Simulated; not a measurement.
Ti$_{12}$Al$_{4}$N$_{3}$

```cif
data_structure
_symmetry_space_group_name_H-M 'P 1'
_symmetry_Int_Tables_number 1
_cell_length_a 8.2259
_cell_length_b 11.6324
_cell_length_c 7.1214
_cell_angle_alpha 90.015
_cell_angle_beta 125.261
_cell_angle_gamma 90.001
_cell_volume 556.40
loop_
_atom_site_label
_atom_site_type_symbol
_atom_site_fract_x
_atom_site_fract_y
_atom_site_fract_z
_atom_site_occupancy
Ti1 Ti 0.12548 0.62508 0.24947 1
Ti2 Ti 0.62548 0.12508 0.24947 1
Ti3 Ti 0.87899 0.87732 0.75563 1
Ti4 Ti 0.37899 0.37732 0.75563 1
Ti5 Ti 0.37331 0.87479 0.75010 1
Ti6 Ti 0.87331 0.37479 0.75010 1
Ti7 Ti 0.61973 0.62247 0.24418 1
Ti8 Ti 0.11973 0.12247 0.24418 1
Ti9 Ti 0.62544 0.87511 0.25003 1
Ti10 Ti 0.12544 0.37511 0.25003 1
Ti11 Ti 0.87321 0.62482 0.74937 1
Ti12 Ti 0.37321 0.12482 0.74937 1
Ti13 Ti 0.37808 0.62212 0.75457 1
Ti14 Ti 0.87808 0.12212 0.75457 1
Ti15 Ti 0.12059 0.87777 0.24504 1
Ti16 Ti 0.62059 0.37777 0.24504 1
Ti17 Ti 0.75301 0.99966 0.99675 1
Ti18 Ti 0.25301 0.49966 0.99675 1
Ti19 Ti 0.99924 0.74884 0.49946 1
Ti20 Ti 0.49924 0.24884 0.49946 1
Ti21 Ti 0.49956 0.75104 0.50007 1
Ti22 Ti 0.99956 0.25104 0.50007 1
Ti23 Ti 0.74572 0.50009 0.00297 1
Ti24 Ti 0.24572 0.00009 0.00297 1
Al1 Al 0.49941 0.50000 0.49984 1
Al2 Al 0.99941 0.00000 0.49984 1
Al3 Al 0.24940 0.74992 0.99982 1
Al4 Al 0.74940 0.24992 0.99982 1
Al5 Al 0.74941 0.74993 0.99979 1
Al6 Al 0.24941 0.24993 0.99979 1
Al7 Al 0.99940 0.50001 0.49976 1
Al8 Al 0.49940 0.00001 0.49976 1
N1 N 0.99929 0.50000 0.99972 1
N2 N 0.49929 0.00000 0.99972 1
N3 N 0.74938 0.75001 0.49970 1
N4 N 0.24938 0.25001 0.49970 1
N5 N 0.24943 0.74998 0.49982 1
N6 N 0.74943 0.24998 0.49982 1
```

Space group C2/m (the run itself found P1); a generated structure, not necessarily the stable one; computed without spin polarisation.

Computed with an electronic-structure code, DFT PBE, scalar-relativistic, plane waves, PAW.

In a PAW calculation such maps are meaningful between the atoms, not at the nuclei.

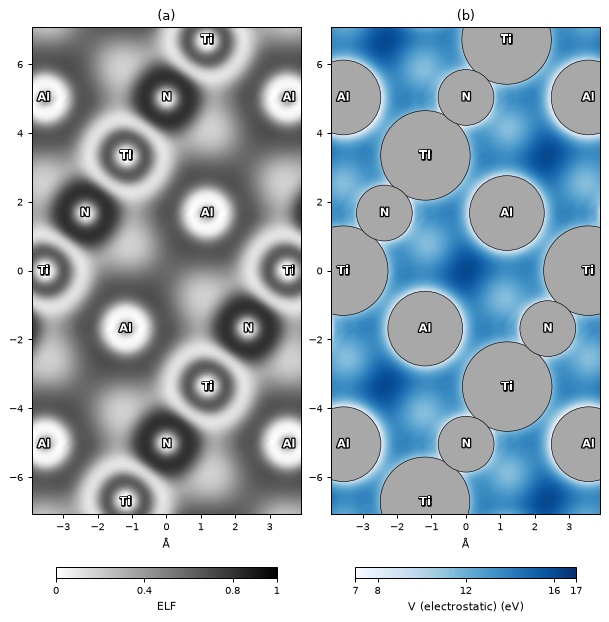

Figure 1. (a) electron localisation function; (b) electrostatic potential energy of an electron on the (11̄0) plane of the conventional cell. Grey discs cover the atomic cores in the potential map.

Q: Interpret the plot.

A:
- Atoms in the plane: Ti, Al and N.
- Ti–N (2.06 Å): the ELF peaks at about 0.80 in the valence shell of N, 0.6 Å from its nucleus, and is about 0.20 at the midpoint; no localised pair shows between them.
- Ti–Al (2.90 Å): the ELF is about 0.45 at the midpoint.
- The features right at Ti lie inside the PAW spheres, where the map follows smoothed inner orbitals and isn't to be read closely.
- Outside the cores the potential energy rises away from the atoms and is highest about 2.0 Å from the nearest atoms; its zero is arbitrary.

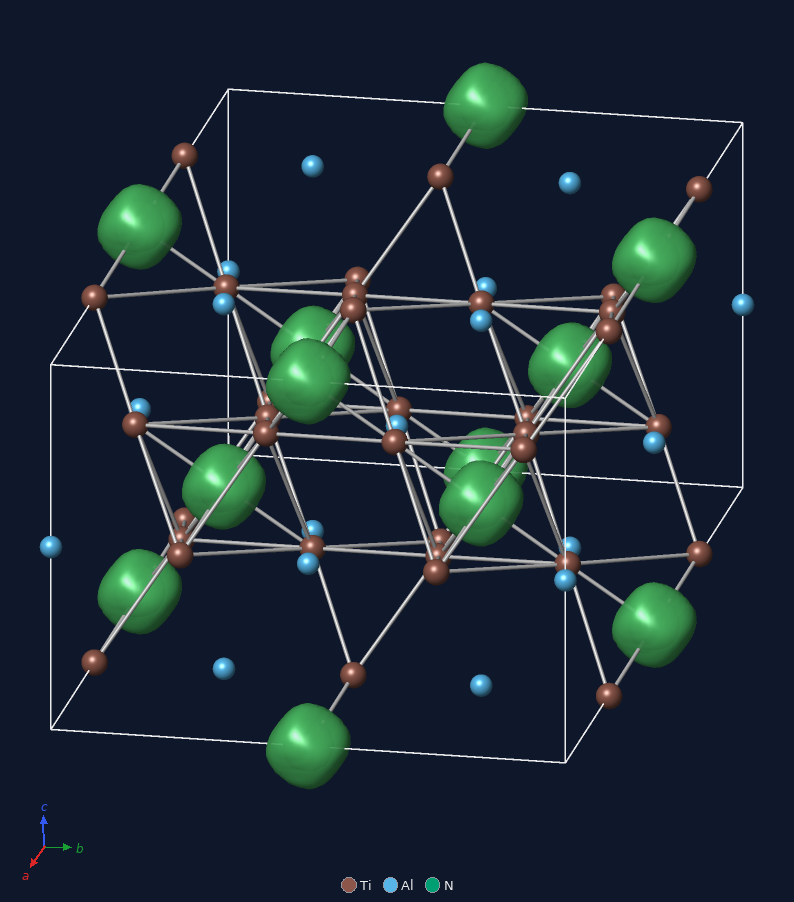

Figure 2. Isosurface of the ELF at 0.75 (green), seen at an oblique angle. Only the valence region is drawn (cores and ρ < 0.01 e/Å³ removed). Sticks mark near contacts.

Q: Describe the localisation domains.

A: The ELF exceeds this value in six regions wrapped around N (the valence shell of each), counted in one cell of 38 atoms. Any copies at cell faces, edges or corners count once. Along the contacts the grid gives the following. Ti–Ti (2.85 Å): the ELF is about 0.25 at the midpoint; no localised pair shows between them.

Q: Does the calculation make it a metal, or give it a gap?

A: It has no gap at the Fermi level in this calculation; for some compounds with open d or f shells that is a failure of the functional, or of the magnetic order tried, and not a property.

Cost: the PBE single point behind this (19 atoms in its input) needed 76 s on 4 threads of Intel Xeon Platinum 8488C (Sapphire Rapids), with a peak memory of 2.3 GiB. The command was `dft run input.yaml --threads 4 --pin off --max-ram 9216MiB --backend cpu --events-out ev --progress --plain --runs-dir out`. The host was shared, so the time is rough. The program was a development build.
